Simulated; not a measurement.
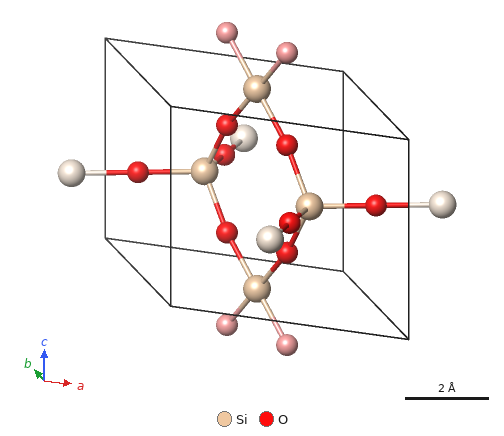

Crystal structure, ball-and-stick style, seen slightly off an axis. The edges of the simulation cell are marked. Neighbours across the faces are drawn wherever a bond reaches them, in fainter colours.

The run was set up as follows:
```yaml
crystal:
  lattice:
    - [2.6539780247, -6.0033466757, 0.0]
    - [2.6539780247, 6.0033466757, 0.0]
    - [0.0, 0.0, 5.0277139274]
  atoms:
    - { symbol: Si, position: [0.6729969661, 0.3270030339, 0.5] }
    - { symbol: Si, position: [0.3270030339, 0.6729969661, 0.5] }
    - { symbol: Si, position: [0.5, 0.5, 0.0] }
    - { symbol: O, position: [0.0, 0.5, 0.5] }
    - { symbol: O, position: [0.5, 0.0, 0.5] }
    - { symbol: O, position: [0.5989846851, 0.4010153149, 0.2312070826] }
    - { symbol: O, position: [0.5989846851, 0.4010153149, 0.7687929174] }
    - { symbol: O, position: [0.4010153149, 0.5989846851, 0.2312070826] }
    - { symbol: O, position: [0.4010153149, 0.5989846851, 0.7687929174] }
basis:
  ecutwfc: 420
kpoints:
  mp_grid: { grid: [6, 6, 6] }
  band_path:
    path:
      - [[0.0, 0.0, 0.0], [-0.5, 0.5, 0.0], [-0.29885936, 0.70114064, 0.0]]
      - [[0.29885936, 0.29885936, 0.0], [0.0, 0.0, 0.0], [0.0, 0.0, 0.5], [0.29885936, 0.29885936, 0.5]]
      - [[-0.29885936, 0.70114064, 0.5], [-0.5, 0.5, 0.5], [-0.5, 0.5, 0.0]]
      - [[0.0, 0.0, 0.0], [0.0, 0.5, 0.0], [0.0, 0.5, 0.5], [0.0, 0.0, 0.5], [-0.5, 0.5, 0.5]]
    npoints: 14
hamiltonian:
  xc: pbe
scf:
  occupations: { method: gaussian, width: 0.02 }
  n_extra_bands: 22
output:
  forces: true
  stress: true
  eigenvalues: true
  populations: true
  dos: { projected: true, de: 0.02, nscf_kmesh: { grid: [9, 9, 9] } }
  bader: true
  write_density: true
  write_potential: true
  elf: true
  volumetric_format: npy
```
Run as:
```sh
dft run input.yaml --threads 1 --pin off --max-ram 2560MiB --backend cpu --events-out ev --progress --plain --runs-dir out
```

Theory: DFT PBE, scalar-relativistic, plane waves, PAW. Numerical settings: plane-wave cutoff 420 eV, the zone sampled with 6×6×6 points, Gaussian smearing of 0.02 eV, no spin polarisation.

**What does a Bader analysis give?**

Si +3.22 to +3.31 e; O -1.64 e.

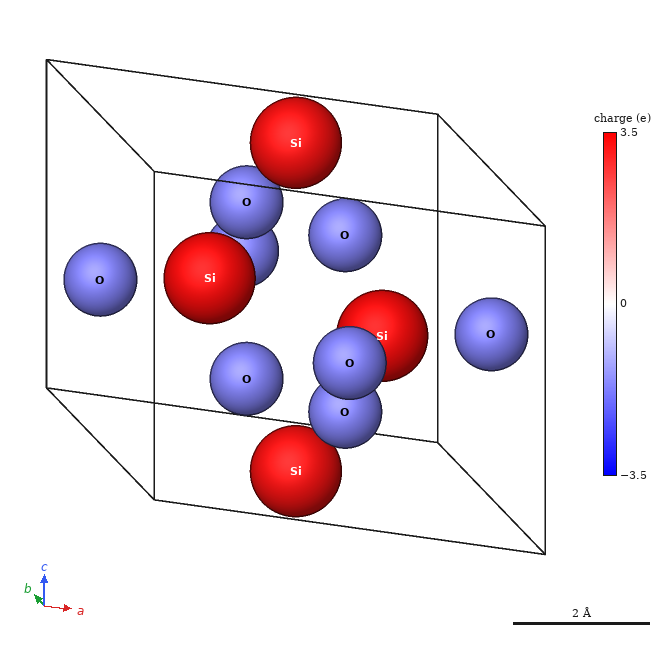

The atoms coloured by those charges.

Origin of the cell: a structure type filled with these elements by a generator (whether the compound takes this form wasn't checked). Earlier steps of the study may have refined or changed the cell and positions. The program was used for an electronic-structure calculation on it.

Run time: the PBE single point behind this (9 atoms in its input) took 1.7 min (wall time) on one thread of AMD EPYC 9R45 (Zen 5), with a peak memory of 0.88 GiB. The host was shared, and the program was a development build.
